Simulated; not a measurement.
# Ta₅N₆: what the fields show

Input

```
crystal:
  lattice:
    - [5.176, 0.0, 0.0]
    - [-2.588, 4.48254749, 0.0]
    - [0.0, 0.0, 10.24947]
  atoms:
    - { symbol: Ta, position: [0.3333333333, 0.6666666667, 0.0] }
    - { symbol: Ta, position: [0.6666666667, 0.3333333333, 0.5] }
    - { symbol: Ta, position: [0.6666666667, 0.3333333333, 0.0] }
    - { symbol: Ta, position: [0.3333333333, 0.6666666667, 0.5] }
    - { symbol: Ta, position: [0.3247862999, 0.0, 0.25] }
    - { symbol: Ta, position: [0.3247862999, 0.3247862999, 0.75] }
    - { symbol: Ta, position: [0.0, 0.3247862999, 0.25] }
    - { symbol: Ta, position: [0.6752137001, 0.0, 0.75] }
    - { symbol: Ta, position: [0.6752137001, 0.6752137001, 0.25] }
    - { symbol: Ta, position: [0.0, 0.6752137001, 0.75] }
    - { symbol: "N", position: [0.3376592092, 0.0, 0.6215248711] }
    - { symbol: "N", position: [0.3376592092, 0.3376592092, 0.1215248711] }
    - { symbol: "N", position: [0.0, 0.3376592092, 0.6215248711] }
    - { symbol: "N", position: [0.6623407908, 0.0, 0.1215248711] }
    - { symbol: "N", position: [0.6623407908, 0.6623407908, 0.6215248711] }
    - { symbol: "N", position: [0.0, 0.6623407908, 0.1215248711] }
    - { symbol: "N", position: [0.0, 0.6623407908, 0.3784751289] }
    - { symbol: "N", position: [0.6623407908, 0.6623407908, 0.8784751289] }
    - { symbol: "N", position: [0.6623407908, 0.0, 0.3784751289] }
    - { symbol: "N", position: [0.0, 0.3376592092, 0.8784751289] }
    - { symbol: "N", position: [0.3376592092, 0.3376592092, 0.3784751289] }
    - { symbol: "N", position: [0.3376592092, 0.0, 0.8784751289] }
kpoints:
  mp_grid: { grid: [8, 8, 4] }
scf:
  occupations: { method: fermi_dirac, width: 0.05 }
hamiltonian:
  xc: pbe
  pseudopotentials: { kind: paw, frozen_core: stored }
output:
  forces: true
  stress: true
  populations: true
  efg: { quadrupole_moments_barn: { Ta: 3.17, "N": 0.02044 } }
  write_density: true
  write_potential: true
  elf: true
  volumetric_format: npy
relax:
  f_tol: 0.02
  max_steps: 60
```

Command:

```sh
dft run input.yaml --threads 4 --pin off --max-ram 8192MiB --backend cpu --events-out ev --progress --plain --runs-dir out
```

Below, planes, directions and counts refer to the conventional cell (a = 5.18 Å, b = 5.18 Å, c = 10.25 Å, α = 90.00°, β = 90.00°, γ = 120.00°).

The fields are those of the relaxed geometry.

Space group P6₃/mcm; computed pressure about 10 GPa in this cell.

All numbers below come from an electronic-structure code, DFT, PBE, plane-wave PAW, default files, scalar-relativistic, frozen cores.

In a PAW calculation such maps are meaningful between the atoms, not at the nuclei.

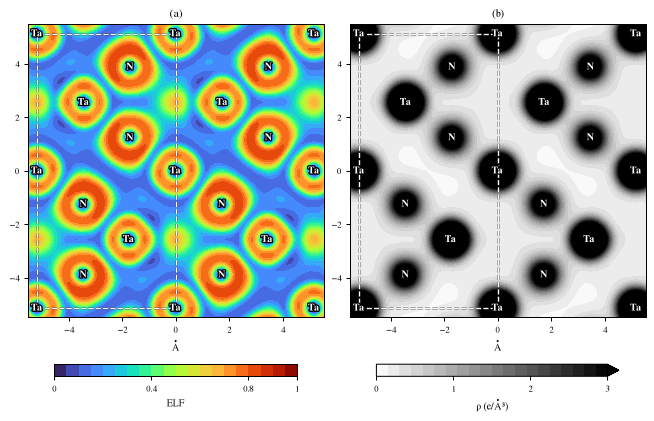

Figure 1. (a) ELF; (b) valence pseudo-density on the (010) plane of the conventional cell.

**Read the bonding off the picture.**

- The plane passes through Ta and N nuclei.
- Ta–N (2.12 Å): the density is about 0.67 e/Å³ at the midpoint; the ELF peaks at about 0.80 in the valence shell of N, 0.6 Å from its nucleus, and is about 0.20 at the midpoint; no shared electron pair shows on this line.
- Ta–N (2.16 Å): the density is about 0.62 e/Å³ at the midpoint; the ELF peaks at about 0.80 in the valence shell of N, 0.6 Å from its nucleus, and is about 0.20 at the midpoint (no shared electron pair shows on this line).
- Ta–Ta (3.10 Å): the density is about 0.24 e/Å³ at the midpoint; the ELF is about 0.20 at the midpoint (no localised pair shows between them).
- Between the atoms the lowest density in this plane is 0.12 e/Å³.
- The features right at Ta lie inside the PAW spheres, where the map follows smoothed inner orbitals and isn't to be read closely.

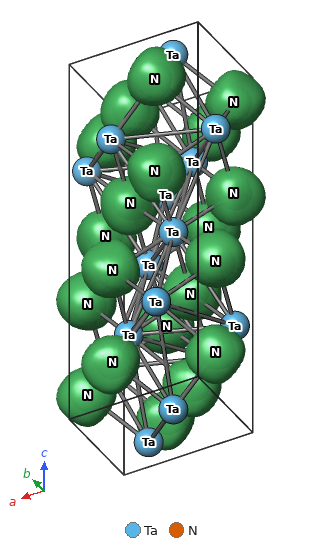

Figure 2. Isosurface of the electron localisation function at 0.75 (green), seen at an oblique angle. Core shells and regions of very low density are left out. Sticks mark near contacts.

**Where are the electrons localised?**

The ELF exceeds this value in twelve regions wrapped around N (the valence shell of each), counted in one cell of 22 atoms. Regions shared between cells count once. Profiles from the grid: Ta–Ta (2.91 Å): the ELF is about 0.30 at the midpoint: no localised pair shows between them.

**Does the calculation make it a metal, or give it a gap?**

It has no gap at the Fermi level in this calculation; for some compounds with open d or f shells that is a failure of the functional, or of the magnetic order tried, and not a property.

Run time: the run behind this (22 atoms in its input) took 11 s of wall time on 4 threads of AMD EPYC 9R45 (Zen 5), with a peak memory of 1.4 GiB. The host was shared, so the time is rough. The program was a development build.
